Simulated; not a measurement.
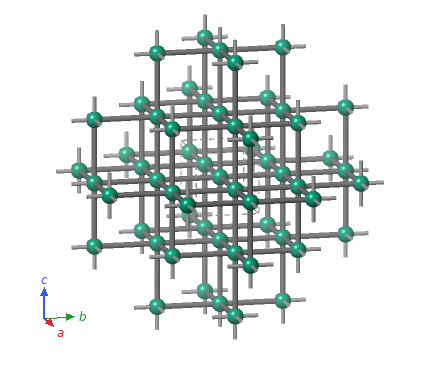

A cut-out of a periodic net derived from a crystal structure. Nodes are coloured by topological kind. Edges to nodes outside the piece are drawn as stubs.

Question: Classify the net: periodicity, connectivity, name.

Answer: A uninodal 6-connected, three-periodic net. It is the pcu net, known from NaCl, ReO3 and the B-X framework of perovskite.

Question: Give point symbol and coordination sequence.

Answer: 4^12.6^3, sequence 6, 18, 38, 66, 102, 146.

The net was derived as follows. System LiNbO₃ (space group Pm-3m, No. 221); source of the atomic positions: coordinates from a relaxation with DFT, r2SCAN, plane waves, PAW; the starting structure was generated, so it need not be a known form of this composition. Bonds are taken as Nb–O below 2.2 Å; no other contact counts. Simplification: prune 0- and 1-connected atoms, fold 2-connected ones into links. Nb is a 6-connected node. O becomes part of the edges. Li drops out.

Timing: the r2SCAN relaxation behind this (5 atoms in its input) took 5.7 s (wall time) on 2 threads of AMD EPYC 7R13 (Zen 3), with a peak memory of 0.61 GiB. The host was shared, so the time is rough. The program was a development build.
